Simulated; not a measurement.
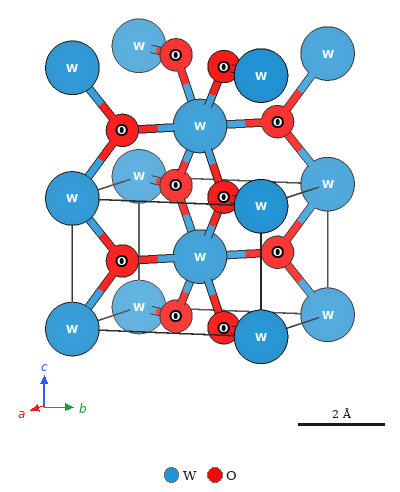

The structure (ball-and-stick view of the cell of the calculation, repeated 1 × 1 × 2, seen slightly off an axis).

## WO$_{2}$: band-structure calculation (part 1 of 2)

The run: band-structure calculation of WO$_{2}$ (P4₂/mnm, 6 atoms in the cell). Method and program: DFT with PBE, PAW plane waves, spin-polarised.

The structure is a generated one, with these elements put on the sites of a known structure type; it need not be a known phase. Figures and captions count atoms from 1; the log counts them from 0 in places.

Log:
```
Warning: checkpoint.read: basis.xc_grid differs: saved 1, current 2 (points along each axis for each point of the dense box; where the key is left out runs that use forces, runs that use the stress, dielectric runs by a finite field, finite-displacement phonons, runs of phonons.displacement_patterns under a GGA or a meta-GGA, phonons by method: dfpt, dielectric runs by the response, runs on support functions, runs on PAW files under a meta-GGA or a hybrid on one, runs at kind: all_electron or under a hybrid on a GGA, runs under a text's formulas of a gradient, and runs on PAW files that evaluate rPW86 or Becke's exchange or LYP's correlation can take a finer level, which can go by the root key accuracy; a number is taken as typed: the saved number, typed, holds this deck to the state's level, where the deck is accepted there); the SCF iterates at this deck's level from the saved density; a trajectory continued from that state goes on on another energy surface; basis.xc_grid: 1, typed and accepted, keeps it on the saved one
Engine: dft, x86_64-unknown-linux-gnu
Pseudopotentials: kind: paw
Pseudopotential: W, paw, valence charge 14, recommended cutoff 420 eV (normal), W.paw
Pseudopotential: O, paw, valence charge 6, recommended cutoff 420 eV (normal), O.paw
Functional definition: PBE
  parameter kappa = 0.804
  parameter beta = 0.06672455060314922
  exchange = pbe_x(kappa = kappa, mu = beta*pi^2/3)
  correlation = pbe_c(beta = beta)
Crystal: 6 atoms, lattice volume = 68.241 Å³
Basis set: ecut = 420 eV, 1315 PW (Γ), exchange–correlation on 64×64×48 points (8 copies of the dense FFT grid, shifted against one another)
Bands: 34, of which v1, the nominal top of the filled ones, is band 26 counted from 1 (25 counted from 0)
Symmetry: 16 space group operations
Space group: P42/mnm (ITA 136), of the structure as read, at distance tolerance 4.1e-5 Å
Magnetic group: BNS 136.495 (UNI 1155), of the structure as read, at distance tolerance 4.1e-5 Å
k-points: 30 of 200
Non-local potential: W, projectors of the file, l = 0: 3, l = 1: 2, l = 2: 2, l = 3: 1
Non-local potential: O, projectors of the file, l = 0: 2, l = 1: 2, l = 2: 1
PAW form: soft (Blöchl's): semilocal exchange-correlation on the pseudo side does not see the compensation charge
PAW one-centre angular grid: W, 590 points (default); XC on 64 Gauss nodes
PAW one-centre angular grid: O, 110 points (default); XC on 64 Gauss nodes
Initial density: read from a saved state, or passed on in memory by an earlier SCF of this step, an earlier step, the calling program or the single point that the run made first
Starting moments: Σ|m| = 4 μB on 2 of 6 sites; this step starts from the density that it was given
Initial wavefunctions: pseudopotential atomic-orbital guess
Functional: x = pbe(κ = 0.804, μ = 0.2195149727645171), c = pbe(β = 0.06672455060314922)
iter 1 solved again at ethr=9.46e-6 eV; its pass at ethr=3.10e-3 eV (dr2=4.92e-3 eV) is discarded
SCF iter   1: F=—  HF=-23039.269643 eV  |F-HF|=—  |Δ(HF+E_count)|=         —  Δρ=2.72e-3 (↑2.24e-3 ↓2.72e-3)  dr2=5.00e-3  dr2_m=3.28e-4  M=0.001 μB ∫|m|=0.003 μB  β_m=1.00  ethr=9.46e-6  ⟨swp⟩=2.0  Hψ=11733  notcnv=0
preconditioner: auto → Kerker (q_TF=auto, 2.607 Å⁻¹)  [metal: Δε(μ)=0.033 eV  Ē_g=11.952 eV  σ=0.018 eV  W_gap=0.39  n_scr=18 (ndim 8)  ℏωp=27.0 eV  f_vac=0.026  D(μ)=5.25/eV (n_scr^D=62)]
spin=Collinear: Kerker preconditioning applied to the charge; magnetization (m = ρ↑ − ρ↓) channel mixes plain (no charge-response kernel on spin).
SCF iter   2: F=—  HF=-23039.279544 eV  |F-HF|=—  |Δ(HF+E_count)|=   9.90e-3  Δρ=1.66e-3 (↑1.65e-3 ↓1.66e-3)  dr2=2.32e-3  dr2_m=3.54e-7  M=0.001 μB ∫|m|=0.001 μB  β_m=1.00  ethr=9.46e-6  ⟨swp⟩=2.2  Hψ=3186  notcnv=0
SCF iter   3: F=—  HF=-23039.284162 eV  |F-HF|=—  |Δ(HF+E_count)|=   4.62e-3  Δρ=3.66e-4 (↑3.62e-4 ↓3.66e-4)  dr2=1.74e-4  dr2_m=2.50e-8  M=0.001 μB ∫|m|=0.001 μB  β_m=1.00  ethr=4.46e-6  ⟨swp⟩=2.8  Hψ=3801  notcnv=0
SCF iter   4: F=—  HF=-23039.284359 eV  |F-HF|=—  |Δ(HF+E_count)|=   1.97e-4  Δρ=1.26e-4 (↑1.26e-4 ↓1.23e-4)  dr2=2.05e-5  dr2_m=2.49e-8  M=0.002 μB ∫|m|=0.002 μB  β_m=1.00  ethr=3.34e-7  ⟨swp⟩=2.3  Hψ=2938  notcnv=0
SCF iter   5: F=—  HF=-23039.284427 eV  |F-HF|=—  |Δ(HF+E_count)|=   6.82e-5  Δρ=9.11e-5 (↑9.11e-5 ↓8.75e-5)  dr2=1.05e-5  dr2_m=3.90e-8  M=0.002 μB ∫|m|=0.002 μB  β_m=1.00  ethr=3.95e-8  ⟨swp⟩=1.0  Hψ=2040  notcnv=0
SCF iter   6: F=—  HF=-23039.284433 eV  |F-HF|=—  |Δ(HF+E_count)|=   5.64e-6  Δρ=3.02e-5 (↑2.84e-5 ↓3.02e-5)  dr2=1.06e-6  dr2_m=6.33e-8  M=0.003 μB ∫|m|=0.003 μB  β_m=1.00  ethr=2.02e-8  ⟨swp⟩=2.4  Hψ=3190  notcnv=0
SCF iter   7: F=—  HF=-23039.284434 eV  |F-HF|=—  |Δ(HF+E_count)|=   1.55e-6  Δρ=2.12e-5 (↑1.99e-5 ↓2.12e-5)  dr2=4.62e-7  dr2_m=1.04e-7  M=0.004 μB ∫|m|=0.004 μB  β_m=1.00  ethr=2.04e-9  ⟨swp⟩=1.6  Hψ=2467  notcnv=0
SCF iter   8: F=—  HF=-23039.284435 eV  |F-HF|=—  |Δ(HF+E_count)|=   7.31e-7  Δρ=1.86e-5 (↑1.77e-5 ↓1.86e-5)  dr2=7.86e-8  dr2_m=1.70e-7  M=0.005 μB ∫|m|=0.005 μB  β_m=1.00  ethr=1.92e-10  ⟨swp⟩=6.8  Hψ=13103  notcnv=0
SCF iter   9: F=—  HF=-23039.284435 eV  |F-HF|=—  |Δ(HF+E_count)|=   4.86e-7  Δρ=2.15e-5 (↑2.07e-5 ↓2.15e-5)  dr2=8.90e-9  dr2_m=2.77e-7  M=0.006 μB ∫|m|=0.006 μB  β_m=1.00  ethr=1.51e-10  ⟨swp⟩=8.1  Hψ=11808  notcnv=0
SCF iter  10: F=—  HF=-23039.284436 eV  |F-HF|=—  |Δ(HF+E_count)|=   5.68e-7  Δρ=2.70e-5 (↑2.67e-5 ↓2.70e-5)  dr2=2.05e-9  dr2_m=4.50e-7  M=0.007 μB ∫|m|=0.007 μB  β_m=1.00  ethr=1.71e-11  ⟨swp⟩=9.1  Hψ=13000  notcnv=0
SCF iter  11: F=—  HF=-23039.284437 eV  |F-HF|=—  |Δ(HF+E_count)|=   9.15e-7  Δρ=3.42e-5 (↑3.42e-5 ↓3.42e-5)  dr2=7.75e-11  dr2_m=7.31e-7  M=0.009 μB ∫|m|=0.009 μB  β_m=1.00  ethr=3.93e-12  ⟨swp⟩=8.7  Hψ=12459  notcnv=0
SCF iter  12: F=—  HF=-23039.284438 eV  |F-HF|=—  |Δ(HF+E_count)|=   1.48e-6  Δρ=4.36e-5 (↑4.35e-5 ↓4.36e-5)  dr2=7.45e-11  dr2_m=1.19e-6  M=0.012 μB ∫|m|=0.012 μB  β_m=1.00  ethr=1.00e-12  ⟨swp⟩=9.2  Hψ=13066  notcnv=0
SCF iter  13: F=—  HF=-23039.284441 eV  |F-HF|=—  |Δ(HF+E_count)|=   2.40e-6  Δρ=5.55e-5 (↑5.53e-5 ↓5.55e-5)  dr2=1.07e-10  dr2_m=1.92e-6  M=0.015 μB ∫|m|=0.015 μB  β_m=1.00  ethr=1.00e-12  ⟨swp⟩=10.2  Hψ=13905  notcnv=0
SCF iter  14: F=—  HF=-23039.284445 eV  |F-HF|=—  |Δ(HF+E_count)|=   3.88e-6  Δρ=7.04e-5 (↑7.03e-5 ↓7.04e-5)  dr2=1.58e-10  dr2_m=3.10e-6  M=0.019 μB ∫|m|=0.020 μB  β_m=1.00  ethr=1.00e-12  ⟨swp⟩=10.2  Hψ=14189  notcnv=0
SCF iter  15: F=—  HF=-23039.284451 eV  |F-HF|=—  |Δ(HF+E_count)|=   6.25e-6  Δρ=8.96e-5 (↑8.87e-5 ↓8.96e-5)  dr2=2.06e-9  dr2_m=4.97e-6  M=0.025 μB ∫|m|=0.025 μB  β_m=1.00  ethr=1.00e-12  ⟨swp⟩=10.3  Hψ=14535  notcnv=0
SCF iter  16: F=—  HF=-23039.284461 eV  |F-HF|=—  |Δ(HF+E_count)|=   1.00e-5  Δρ=1.13e-4 (↑1.12e-4 ↓1.13e-4)  dr2=3.55e-9  dr2_m=7.90e-6  M=0.031 μB ∫|m|=0.031 μB  β_m=1.00  ethr=1.00e-12  ⟨swp⟩=10.4  Hψ=14845  notcnv=0
SCF iter  17: F=—  HF=-23039.284477 eV  |F-HF|=—  |Δ(HF+E_count)|=   1.59e-5  Δρ=1.41e-4 (↑1.40e-4 ↓1.41e-4)  dr2=2.95e-9  dr2_m=1.24e-5  M=0.039 μB ∫|m|=0.040 μB  β_m=1.00  ethr=1.00e-12  ⟨swp⟩=10.8  Hψ=15164  notcnv=0
SCF iter  18: F=—  HF=-23039.284502 eV  |F-HF|=—  |Δ(HF+E_count)|=   2.49e-5  Δρ=1.76e-4 (↑1.74e-4 ↓1.76e-4)  dr2=1.39e-8  dr2_m=1.91e-5  M=0.050 μB ∫|m|=0.050 μB  β_m=1.00  ethr=1.00e-12  ⟨swp⟩=11.2  Hψ=15376  notcnv=0
SCF iter  19: F=—  HF=-23039.284540 eV  |F-HF|=—  |Δ(HF+E_count)|=   3.82e-5  Δρ=2.17e-4 (↑2.11e-4 ↓2.17e-4)  dr2=9.16e-8  dr2_m=2.87e-5  M=0.062 μB ∫|m|=0.063 μB  β_m=1.00  ethr=1.00e-12  ⟨swp⟩=11.9  Hψ=15772  notcnv=0
SCF iter  20: F=—  HF=-23039.284597 eV  |F-HF|=—  |Δ(HF+E_count)|=   5.68e-5  Δρ=2.61e-4 (↑2.54e-4 ↓2.61e-4)  dr2=1.78e-7  dr2_m=4.14e-5  M=0.077 μB ∫|m|=0.078 μB  β_m=1.00  ethr=1.00e-12  ⟨swp⟩=12.2  Hψ=15993  notcnv=0
SCF iter  21: F=—  HF=-23039.284678 eV  |F-HF|=—  |Δ(HF+E_count)|=   8.15e-5  Δρ=3.08e-4 (↑2.98e-4 ↓3.08e-4)  dr2=4.12e-7  dr2_m=5.71e-5  M=0.095 μB ∫|m|=0.096 μB  β_m=1.00  ethr=1.00e-12  ⟨swp⟩=5.2  Hψ=7619  notcnv=0
SCF iter  22: F=—  HF=-23039.284790 eV  |F-HF|=—  |Δ(HF+E_count)|=   1.12e-4  Δρ=3.53e-4 (↑3.41e-4 ↓3.53e-4)  dr2=8.65e-7  dr2_m=7.49e-5  M=0.115 μB ∫|m|=0.116 μB  β_m=1.00  ethr=1.00e-12  ⟨swp⟩=5.3  Hψ=7660  notcnv=0
SCF iter  23: F=—  HF=-23039.284936 eV  |F-HF|=—  |Δ(HF+E_count)|=   1.46e-4  Δρ=3.93e-4 (↑3.83e-4 ↓3.93e-4)  dr2=1.64e-6  dr2_m=9.33e-5  M=0.137 μB ∫|m|=0.139 μB  β_m=1.00  ethr=1.00e-12  ⟨swp⟩=5.6  Hψ=7858  notcnv=0
SCF iter  24: F=—  HF=-23039.285117 eV  |F-HF|=—  |Δ(HF+E_count)|=   1.82e-4  Δρ=4.25e-4 (↑4.24e-4 ↓4.25e-4)  dr2=2.91e-6  dr2_m=1.11e-4  M=0.161 μB ∫|m|=0.164 μB  β_m=1.00  ethr=1.00e-12  ⟨swp⟩=5.8  Hψ=8038  notcnv=0
SCF iter  25: F=—  HF=-23039.285335 eV  |F-HF|=—  |Δ(HF+E_count)|=   2.17e-4  Δρ=4.66e-4 (↑4.66e-4 ↓4.52e-4)  dr2=4.84e-6  dr2_m=1.29e-4  M=0.187 μB ∫|m|=0.190 μB  β_m=1.00  ethr=1.00e-12  ⟨swp⟩=5.9  Hψ=8051  notcnv=0
SCF iter  26: F=—  HF=-23039.285591 eV  |F-HF|=—  |Δ(HF+E_count)|=   2.56e-4  Δρ=5.21e-4 (↑5.21e-4 ↓4.81e-4)  dr2=7.96e-6  dr2_m=1.53e-4  M=0.215 μB ∫|m|=0.219 μB  β_m=1.00  ethr=1.00e-12  ⟨swp⟩=6.0  Hψ=8189  notcnv=0
SCF iter  27: F=—  HF=-23039.285901 eV  |F-HF|=—  |Δ(HF+E_count)|=   3.10e-4  Δρ=6.06e-4 (↑6.06e-4 ↓5.28e-4)  dr2=1.37e-5  dr2_m=1.95e-4  M=0.246 μB ∫|m|=0.251 μB  β_m=1.00  ethr=1.00e-12  ⟨swp⟩=6.0  Hψ=8199  notcnv=0
SCF iter  28: F=—  HF=-23039.286301 eV  |F-HF|=—  |Δ(HF+E_count)|=   4.01e-4  Δρ=7.44e-4 (↑7.44e-4 ↓6.04e-4)  dr2=2.60e-5  dr2_m=2.73e-4  M=0.283 μB ∫|m|=0.288 μB  β_m=1.00  ethr=1.00e-12  ⟨swp⟩=6.2  Hψ=8430  notcnv=0
SCF iter  29: F=—  HF=-23039.286867 eV  |F-HF|=—  |Δ(HF+E_count)|=   5.66e-4  Δρ=9.60e-4 (↑9.60e-4 ↓7.15e-4)  dr2=5.69e-5  dr2_m=4.17e-4  M=0.329 μB ∫|m|=0.334 μB  β_m=0.30  ethr=1.00e-12  ⟨swp⟩=6.2  Hψ=8674  notcnv=0
Mixer restart at iter 29: flushing history
spin-set hold was let go at iteration 29 (at or past its limit, not by a criterion on the site moments or on the charge that they waited for): the magnetisation degrees of freedom join the quasi-Newton model from the next iteration; the mixer history was flushed
SCF iter  30: F=—  HF=-23039.287205 eV  |F-HF|=—  |Δ(HF+E_count)|=   3.37e-4  Δρ=1.03e-3 (↑1.03e-3 ↓8.18e-4)  dr2=4.08e-5  dr2_m=5.20e-4  M=0.348 μB ∫|m|=0.354 μB  β_m=0.65  ethr=1.00e-12  ⟨swp⟩=5.2  Hψ=7609  notcnv=0
SCF iter  31: F=—  HF=-23039.287917 eV  |F-HF|=—  |Δ(HF+E_count)|=   7.13e-4  Δρ=1.21e-3 (↑1.21e-3 ↓1.02e-3)  dr2=2.92e-5  dr2_m=7.64e-4  M=0.389 μB ∫|m|=0.395 μB  β_m=0.60  ethr=1.00e-12  ⟨swp⟩=6.1  Hψ=8347  notcnv=0
SCF iter  32: F=—  HF=-23039.286885 eV  |F-HF|=—  |Δ(HF+E_count)|=   1.03e-3  Δρ=9.85e-4 (↑9.85e-4 ↓8.04e-4)  dr2=2.53e-5  dr2_m=4.93e-4  M=0.322 μB ∫|m|=0.328 μB  β_m=0.50  ethr=1.00e-12  ⟨swp⟩=6.6  Hψ=8897  notcnv=0
SCF iter  33: F=—  HF=-23039.286160 eV  |F-HF|=—  |Δ(HF+E_count)|=   7.25e-4  Δρ=7.70e-4 (↑7.70e-4 ↓6.43e-4)  dr2=2.09e-5  dr2_m=3.03e-4  M=0.264 μB ∫|m|=0.268 μB  β_m=0.96  ethr=1.00e-12  ⟨swp⟩=6.6  Hψ=8880  notcnv=0
SCF iter  34: F=—  HF=-23039.285770 eV  |F-HF|=—  |Δ(HF+E_count)|=   3.90e-4  Δρ=6.83e-4 (↑6.83e-4 ↓5.18e-4)  dr2=2.80e-5  dr2_m=2.14e-4  M=0.227 μB ∫|m|=0.231 μB  β_m=0.46  ethr=1.00e-12  ⟨swp⟩=6.1  Hψ=8406  notcnv=0
SCF iter  35: F=—  HF=-23039.285457 eV  |F-HF|=—  |Δ(HF+E_count)|=   3.13e-4  Δρ=8.26e-4 (↑8.26e-4 ↓4.87e-4)  dr2=1.35e-4  dr2_m=2.04e-4  M=0.193 μB ∫|m|=0.196 μB  β_m=0.73  ethr=1.00e-12  ⟨swp⟩=6.0  Hψ=8293  notcnv=0
SCF iter  36: F=—  HF=-23039.285029 eV  |F-HF|=—  |Δ(HF+E_count)|=   4.28e-4  Δρ=6.86e-4 (↑6.86e-4 ↓3.63e-4)  dr2=9.79e-5  dr2_m=1.32e-4  M=0.144 μB ∫|m|=0.147 μB  β_m=0.63  ethr=1.00e-12  ⟨swp⟩=6.5  Hψ=8803  notcnv=0
SCF iter  37: F=—  HF=-23039.284910 eV  |F-HF|=—  |Δ(HF+E_count)|=   1.19e-4  Δρ=6.49e-4 (↑6.49e-4 ↓3.31e-4)  dr2=9.37e-5  dr2_m=1.13e-4  M=0.129 μB ∫|m|=0.130 μB  β_m=0.53  ethr=1.00e-12  ⟨swp⟩=5.2  Hψ=7620  notcnv=0
SCF iter  38: F=—  HF=-23039.285018 eV  |F-HF|=—  |Δ(HF+E_count)|=   1.08e-4  Δρ=7.14e-4 (↑7.14e-4 ↓3.58e-4)  dr2=1.22e-4  dr2_m=1.30e-4  M=0.143 μB ∫|m|=0.145 μB  β_m=0.11  ethr=1.00e-12  ⟨swp⟩=5.1  Hψ=7553  notcnv=0
SCF iter  39: F=—  HF=-23039.284838 eV  |F-HF|=—  |Δ(HF+E_count)|=   1.80e-4  Δρ=6.04e-4 (↑6.04e-4 ↓3.23e-4)  dr2=8.57e-5  dr2_m=9.84e-5  M=0.118 μB ∫|m|=0.120 μB  β_m=0.22  ethr=1.00e-12  ⟨swp⟩=5.8  Hψ=7937  notcnv=0
SCF iter  40: F=—  HF=-23039.284558 eV  |F-HF|=—  |Δ(HF+E_count)|=   2.81e-4  Δρ=2.53e-4 (↑2.53e-4 ↓2.50e-4)  dr2=3.67e-6  dr2_m=3.80e-5  M=0.069 μB ∫|m|=0.070 μB  β_m=0.25  ethr=1.00e-12  ⟨swp⟩=6.3  Hψ=8776  notcnv=0
SCF iter  41: F=—  HF=-23039.284426 eV  |F-HF|=—  |Δ(HF+E_count)|=   1.31e-4  Δρ=1.50e-4 (↑1.21e-4 ↓1.50e-4)  dr2=2.76e-6  dr2_m=1.00e-5  M=0.018 μB ∫|m|=0.018 μB  β_m=0.81  ethr=1.00e-12  ⟨swp⟩=6.2  Hψ=8765  notcnv=0
SCF iter  42: F=—  HF=-23039.284446 eV  |F-HF|=—  |Δ(HF+E_count)|=   2.00e-5  Δρ=9.83e-5 (↑9.83e-5 ↓9.61e-5)  dr2=3.93e-7  dr2_m=5.77e-6  M=0.024 μB ∫|m|=0.025 μB  β_m=0.91  ethr=1.00e-12  ⟨swp⟩=5.1  Hψ=7223  notcnv=0
```

The run behind this (6 atoms in its input) took 90 s of wall time on one thread (processor not recorded). The program was a development build.
